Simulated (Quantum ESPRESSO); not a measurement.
**Run report: Mo, single-point calculation**

Mo (Im-3m, 1 atom in the cell), computed with Kohn-Sham DFT of a periodic cell, LDA, GBRV 1.5 LDA, no spin polarisation (Quantum ESPRESSO 7.5).

The structure was built on a prototype by a generator; it need not be a known phase.

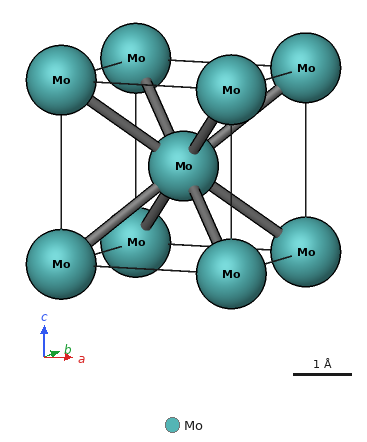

*The input geometry (ball-and-stick view of the cell 2 times as large as that of the calculation, set on its symmetry axes, seen slightly off an axis). An atom can appear more than once, as a periodic image.*

## The input
```
&CONTROL
  calculation = 'scf'
  prefix = 'pwscf'
  outdir = './tmp'
  pseudo_dir = './pseudo'
  tprnfor = .true.
  tstress = .true.
  disk_io = 'nowf'
/
&SYSTEM
  ibrav = 0
  nat = 1
  ntyp = 1
  ecutwfc = 45
  ecutrho = 360
  nbnd = 13
  occupations = 'smearing'
  smearing = 'mp'
  degauss = 0.00734986
/
&ELECTRONS
  conv_thr = 2d-10
  electron_maxstep = 120
  mixing_beta = 0.5
/
ATOMIC_SPECIES
Mo    95.9500 mo_lda_v1.uspp.F.UPF
CELL_PARAMETERS angstrom
  -1.6200000000    1.6200000000    1.6200000000
   1.6200000000   -1.6200000000    1.6200000000
   1.6200000000    1.6200000000   -1.6200000000
ATOMIC_POSITIONS crystal
Mo     0.0000000000    0.0000000000    0.0000000000
K_POINTS automatic
18 18 18 0 0 0
```

Launch command:
```bash
OMP_NUM_THREADS=1 pw.x -in pw.in > pw.out
```

## Output
```
This program is part of the open-source Quantum ESPRESSO suite
     for quantum simulation of materials; please cite
         "P. Giannozzi et al., J. Phys.:Condens. Matter 21 395502 (2009);
         "P. Giannozzi et al., J. Phys.:Condens. Matter 29 465901 (2017);
         "P. Giannozzi et al., J. Chem. Phys. 152 154105 (2020);
          URL
     in publications or presentations arising from this work. More details at

     Message from routine setup:
     using ibrav=0 with symmetry is DISCOURAGED, use correct ibrav instead

     G-vector sticks info
     --------------------
     sticks:   dense  smooth     PW     G-vecs:    dense   smooth      PW
     Sum         749     383    155                13115     4729    1205

     Using Slab Decomposition

     bravais-lattice index     =            0
     lattice parameter (alat)  =       5.3024  a.u.
     unit-cell volume          =     114.7629 (a.u.)^3
     number of atoms/cell      =            1
     number of atomic types    =            1
     number of electrons       =        14.00
     number of Kohn-Sham states=           13
     kinetic-energy cutoff     =      45.0000  Ry
     charge density cutoff     =     360.0000  Ry
     scf convergence threshold =      2.0E-10
     mixing beta               =       0.5000
     number of iterations used =            8  plain     mixing
     Exchange-correlation= SLA  PZ   NOGX NOGC
                           (   1   1   0   0   0   0   0)

     celldm(1)=   5.302425  celldm(2)=   0.000000  celldm(3)=   0.000000
     celldm(4)=   0.000000  celldm(5)=   0.000000  celldm(6)=   0.000000

     crystal axes: (cart. coord. in units of alat)
               a(1) = (  -0.577350   0.577350   0.577350 )
               a(2) = (   0.577350  -0.577350   0.577350 )
               a(3) = (   0.577350   0.577350  -0.577350 )

     reciprocal axes: (cart. coord. in units 2 pi/alat)
               b(1) = ( -0.000000  0.866025  0.866025 )
               b(2) = (  0.866025 -0.000000  0.866025 )
               b(3) = (  0.866025  0.866025  0.000000 )

     PseudoPot. # 1 for Mo read from file:
     mo_lda_v1.uspp.F.UPF
     Pseudo is Ultrasoft + core correction, Zval = 14.0
     Generated by new atomic code, or converted to UPF format
     Using radial grid of  889 points,  6 beta functions with:
                l(1) =   0
                l(2) =   0
                l(3) =   1
                l(4) =   1
                l(5) =   2
                l(6) =   2
     Q(r) pseudized with  6 coefficients,  rinner =    1.000   1.000   1.000
                                                       1.000   1.000

     atomic species   valence    mass     pseudopotential
     Mo               14.00    95.95000     Mo( 1.00)

     48 Sym. Ops., with inversion, found

   Cartesian axes

     site n.     atom                  positions (alat units)
         1        Mo     tau(   1) = (   0.0000000   0.0000000   0.0000000  )

     number of k points=   195  Methfessel-Paxton smearing, width (Ry)=  0.0073

     Number of k-points >= 100: set verbosity='high' to print them.

     Dense  grid:    13115 G-vectors     FFT dimensions: (  32,  32,  32)

     Smooth grid:     4729 G-vectors     FFT dimensions: (  24,  24,  24)

     Initial potential from superposition of free atoms

     starting charge      13.9991, renormalised to      14.0000

     negative rho (up, down):  1.580E-05 0.000E+00
     Starting wfcs are   13 randomized atomic wfcs

     Self-consistent Calculation

     iteration #  1     ecut=    45.00 Ry     beta= 0.50
     Davidson diagonalization with overlap
     ethr =  1.00E-02,  avg # of iterations =  3.9

     Threshold (ethr) on eigenvalues was too large:
     Diagonalizing with lowered threshold

     Davidson diagonalization with overlap
     ethr =  3.05E-04,  avg # of iterations =  1.7

     negative rho (up, down):  5.587E-05 0.000E+00

     total energy              =    -139.47712666 Ry
     estimated scf accuracy    <       0.04288257 Ry

     iteration #  2     ecut=    45.00 Ry     beta= 0.50
     Davidson diagonalization with overlap
     ethr =  3.06E-04,  avg # of iterations =  2.0

     negative rho (up, down):  5.970E-05 0.000E+00

     total energy              =    -139.48508120 Ry
     estimated scf accuracy    <       0.00115566 Ry

     iteration #  3     ecut=    45.00 Ry     beta= 0.50
     Davidson diagonalization with overlap
     ethr =  8.25E-06,  avg # of iterations =  2.6

     negative rho (up, down):  5.926E-05 0.000E+00

     total energy              =    -139.48509350 Ry
     estimated scf accuracy    <       0.00023598 Ry

     iteration #  4     ecut=    45.00 Ry     beta= 0.50
     Davidson diagonalization with overlap
     ethr =  1.69E-06,  avg # of iterations =  1.4

     negative rho (up, down):  5.880E-05 0.000E+00

     total energy              =    -139.48510094 Ry
     estimated scf accuracy    <       0.00000290 Ry

     iteration #  5     ecut=    45.00 Ry     beta= 0.50
     Davidson diagonalization with overlap
     ethr =  2.07E-08,  avg # of iterations =  2.8

     negative rho (up, down):  5.840E-05 0.000E+00

     total energy              =    -139.48510281 Ry
     estimated scf accuracy    <       0.00000034 Ry

     iteration #  6     ecut=    45.00 Ry     beta= 0.50
     Davidson diagonalization with overlap
     ethr =  2.41E-09,  avg # of iterations =  1.8

     negative rho (up, down):  5.809E-05 0.000E+00

     total energy              =    -139.48510282 Ry
     estimated scf accuracy    <       0.00000006 Ry

     iteration #  7     ecut=    45.00 Ry     beta= 0.50
     Davidson diagonalization with overlap
     ethr =  4.30E-10,  avg # of iterations =  2.0

     negative rho (up, down):  5.805E-05 0.000E+00

     total energy              =    -139.48510283 Ry
     estimated scf accuracy    <          2.5E-10 Ry

     iteration #  8     ecut=    45.00 Ry     beta= 0.50
     Davidson diagonalization with overlap
     ethr =  1.76E-12,  avg # of iterations =  3.1

     negative rho (up, down):  5.805E-05 0.000E+00

     End of self-consistent calculation

     Number of k-points >= 100: set verbosity='high' to print the bands.

     the Fermi energy is    19.0770 ev

!    total energy              =    -139.48510283 Ry
     estimated scf accuracy    <          9.7E-11 Ry
     smearing contrib. (-TS)   =      -0.00000877 Ry
     internal energy E=F+TS    =    -139.48509406 Ry

     The total energy is F=E-TS. E is the sum of the following terms:
     one-electron contribution =     -22.84378785 Ry
     hartree contribution      =      18.96315289 Ry
     xc contribution           =     -19.10548265 Ry
     ewald contribution        =    -116.49897645 Ry

     convergence has been achieved in   8 iterations

     negative rho (up, down):  5.805E-05 0.000E+00

     Forces acting on atoms (cartesian axes, Ry/au):

     atom    1 type  1   force =     0.00000000    0.00000000    0.00000000

     Total force =     0.000000     Total SCF correction =     0.000000

     Computing stress (Cartesian axis) and pressure

     negative rho (up, down):  5.805E-05 0.000E+00
          total   stress  (Ry/bohr**3)                   (kbar)     P=     -280.43
  -0.00190631   0.00000000   0.00000000         -280.43        0.00        0.00
   0.00000000  -0.00190631   0.00000000            0.00     -280.43        0.00
   0.00000000   0.00000000  -0.00190631            0.00        0.00     -280.43

=------------------------------------------------------------------------------=
   JOB DONE.
=------------------------------------------------------------------------------=
```

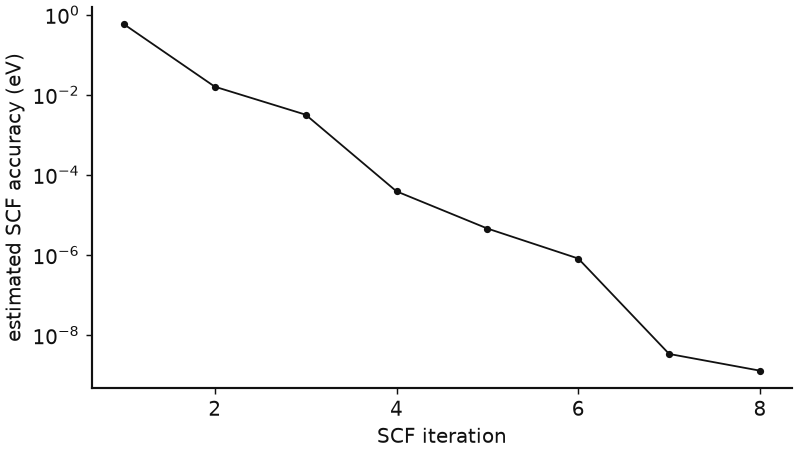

*Convergence of the self-consistent field: estimated SCF accuracy against the iteration.*

The field takes 8 iterations in all.

## Results in brief

```json
{"quantity": "outcome", "value": "converged"}
{"quantity": "space group (tolerance 0.01 Å)", "value": "Im-3m (229)"}
{"quantity": "electrons treated", "value": "14"}
{"quantity": "free energy", "value": "−1897.7915 eV"}
{"quantity": "Fermi energy", "value": "19.077 eV"}
{"quantity": "gap on the k-point mesh", "value": "none (metallic)"}
{"quantity": "pressure", "value": "−28.04 GPa"}
{"quantity": "largest force (length of the vector)", "value": "under 0.001 eV/Å"}
{"quantity": "hardware", "value": "1 thread of Intel Xeon (Granite Rapids), 128 GiB of memory available, shared host"}
{"quantity": "wall time", "value": "12 s"}
{"quantity": "peak memory", "value": "0.1 GiB"}
```

## Notes

Notes on the run: negative rho. The cell is under a tension of 28 GPa at this level, so it is not at its volume of zero pressure.
